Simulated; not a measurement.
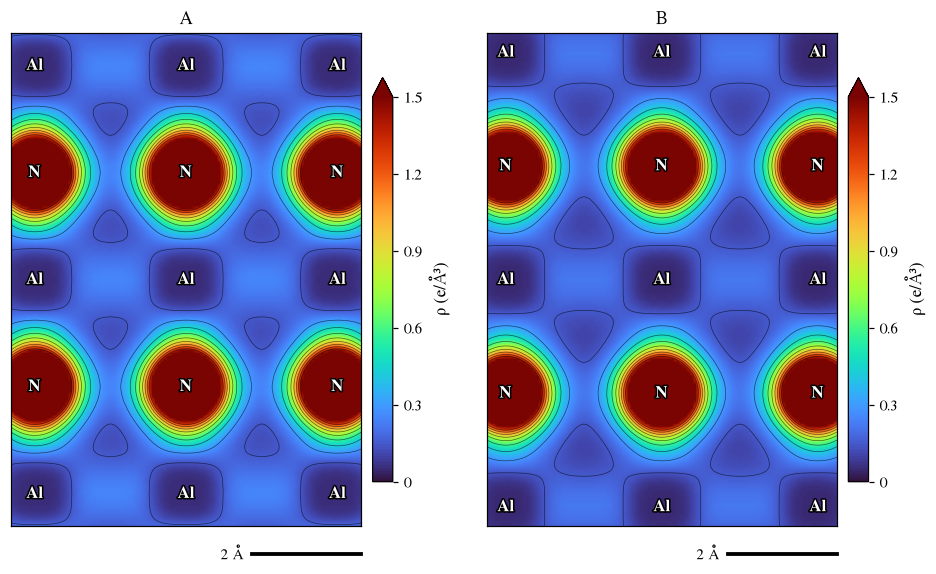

AlN. The valence pseudo-density of two cells that differ in size and shape, on the (11̄0) plane of each (indices in the axes of the calculation cell), at one length scale and on one colour scale; one has 7.5 and the other 8.5 Å³ an atom.

Level of theory: DFT, r2SCAN, plane waves, PAW.

In a PAW calculation such maps are meaningful between the atoms, not at the nuclei.

The larger cell:

```xyz
2
Lattice="0.0000 2.0189 2.0794 2.0189 0.0000 2.0794 2.0189 2.0189 0.0000" Properties=species:S:1:pos:R:3 pbc="T T T"
Al    0.0000    0.0000    0.0000
N     2.0189    2.0189    2.0794
```

The smaller cell: a = 2.769 Å, b = 2.769 Å, c = 2.769 Å, α = 60.00°, β = 60.00°, γ = 60.00°.

### Which is the denser cell? Describe the effect of the change.

Panel A is the smaller cell, by 11 % in volume. From the larger cell to the smaller, one Al–N contact goes from 2.08 to 1.96 Å, and the density at its midpoint from 0.48 to 0.59 e/Å³; the pressure goes from −7 to 30 GPa; the Kohn–Sham gap goes from 5.0 eV to 5.8 eV.

Time and hardware: of two timed runs behind this (r2SCAN single point; inputs of 2 atoms), the shorter needed 1 s of wall time and the longer 1.1 s, on 4 threads of Arm Neoverse V1. The hosts were shared, so the times are rough. The program was a development build.
